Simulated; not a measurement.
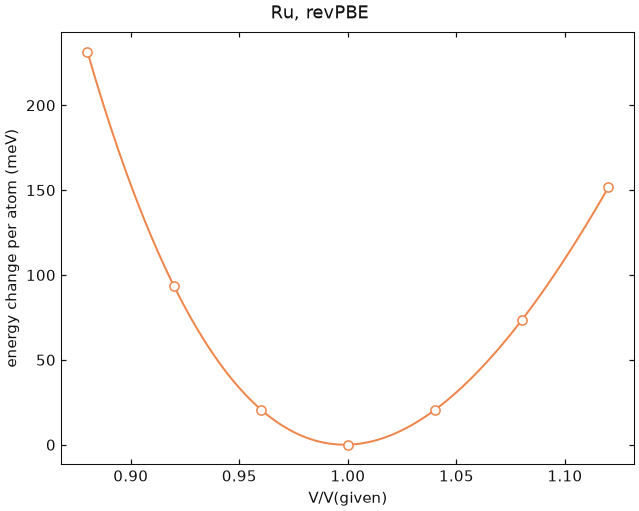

The plot gives the computed energy change per atom against V/V(given) for Ru, space group Fm-3m (No. 225).

The given structure:
```xyz
1
Lattice="0.0000 1.9127 1.9127 1.9127 0.0000 1.9127 1.9127 1.9127 0.0000" Properties=species:S:1:pos:R:3 pbc="T T T"
Ru    0.0000    0.0000    0.0000
```

Computed with an electronic-structure code: plane-wave DFT, scalar-relativistic PAW made under PBE with cores redone for the functional, no dispersion; the given relaxed cell is scaled uniformly, energy at zero smearing counts from the unscaled cell, pressure at the given Fermi-Dirac smearing is positive in compression. Level: revPBE, no spin polarisation.

```tsv
setting	value
wave cutoff	420 eV
smearing width	0.1 eV
k mesh	16×16×16
```

V(given) is 14.00 Å³/atom.

This calculation gives: equilibrium volume 13.98 Å³/atom and bulk modulus 294 GPa.

Now the level changes from revPBE to PBEsol, each curve being scaled from that level's own relaxed cell. Predict the effect.

The equilibrium volume falls from 13.98 to 13.38 Å³/atom (−4.3 %) and the bulk modulus rises from 294 to 341 GPa (+16 %).

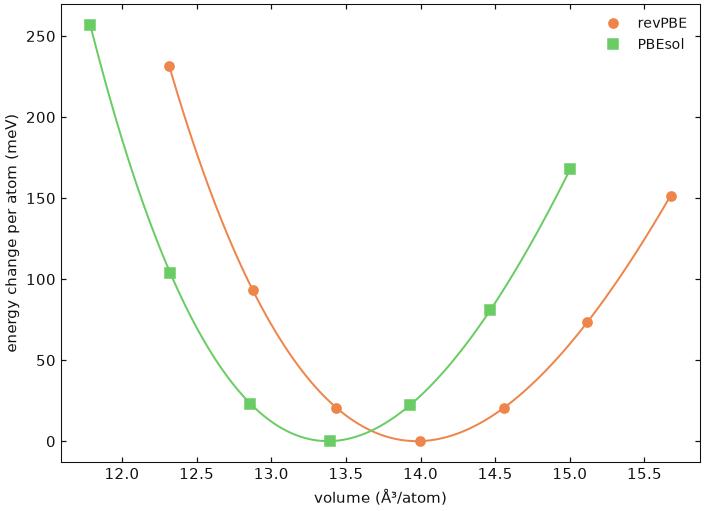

The two results together.

V0 and the bulk modulus come from third-order Birch–Murnaghan fits.

Wall time of the runs: PBEsol equation of state (7 runs), 0.5 to 0.63 s each on 2 threads (processor not recorded); revPBE equation of state (7 runs), 0.94 to 1.3 s each on 2 threads of Arm Neoverse V1. The times give a sense of scale, and aren't a controlled comparison. Some hosts were shared with other jobs. The program was a development build.
